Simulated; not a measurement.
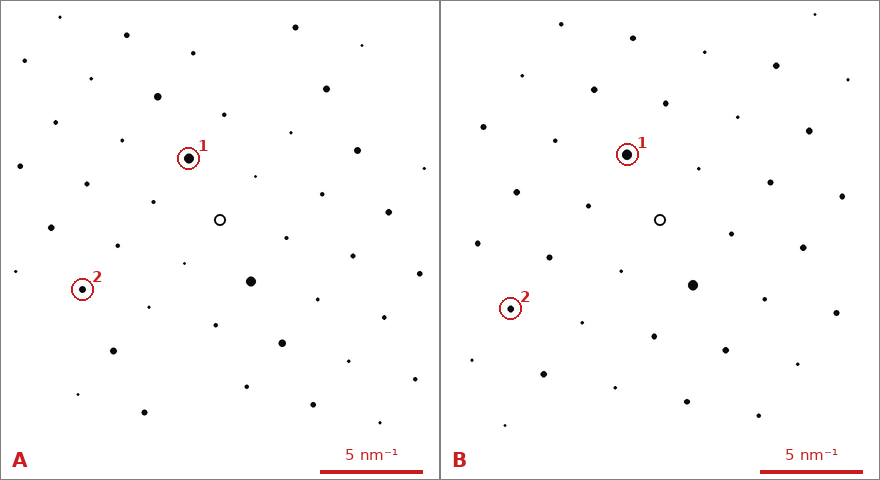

Kinematic electron diffraction patterns (300 kV, B = 0.5 Å², same scale) along [111] of the run's own cell, for the start and the end of one relaxation of Sb2Au with DFT PBE, scalar-relativistic, plane waves, PAW. k mesh 10×10×6. The start is a generated model structure, and the relaxation ends in the nearest stationary point of its symmetry, not necessarily the ground state. Spot 1 is -1 0 1 and spot 2 is 2 -3 1 in both.

Start structure:

```
CELL_PARAMETERS angstrom
3.64433 0.00000 0.00000
-1.82217 3.15609 0.00000
0.00000 0.00000 5.87907
ATOMIC_POSITIONS crystal
Au 0.00000 0.00000 0.00000
Sb 0.33333 0.66667 0.25200
Sb 0.66667 0.33333 0.74800
```

Which pattern belongs to the start structure, and which to the relaxed one?

B is the start: its cell gives d(1) = 2.781 Å, d(2) = 1.169 Å and an angle of 94.0°. A is the relaxed structure, with d(1) = 2.944 Å (+5.9 %), d(2) = 1.318 Å (+12.7 %) and 89.9°.

Name reflections whose intensity changes strongly on relaxation.

0 2 -2 goes from 15 to 3.6 % of the strongest spot; 3 -1 -2 goes from 8.4 to 2.3 % of the strongest spot; 1 -3 2 goes from 9.1 to 16 % of the strongest spot.

What did the relaxation do to the structure and the energy?

The volume changed by +13.2 % to 25.52 Å³ an atom; with the mean shift removed, the atoms moved by up to 0.23 Å relative to the cell; the space group stayed P-3m1 (No. 164); the free energy fell by 550 meV an atom. Relaxed cell: a = 4.168 Å, b = 4.168 Å, c = 5.088 Å, α = 90.00°, β = 90.00°, γ = 120.00°.

Cost: the PBE cell relaxation behind this (3 atoms in its input) took 44 s (wall time) on 2 threads of Arm Neoverse V2, with a peak memory of 0.45 GiB. Launch command: `dft run input.yaml --threads 2 --pin off --max-ram 2662MiB --backend cpu --events-out ev --progress --plain --runs-dir out`. The host was shared, so the time is rough. The program was a development build.
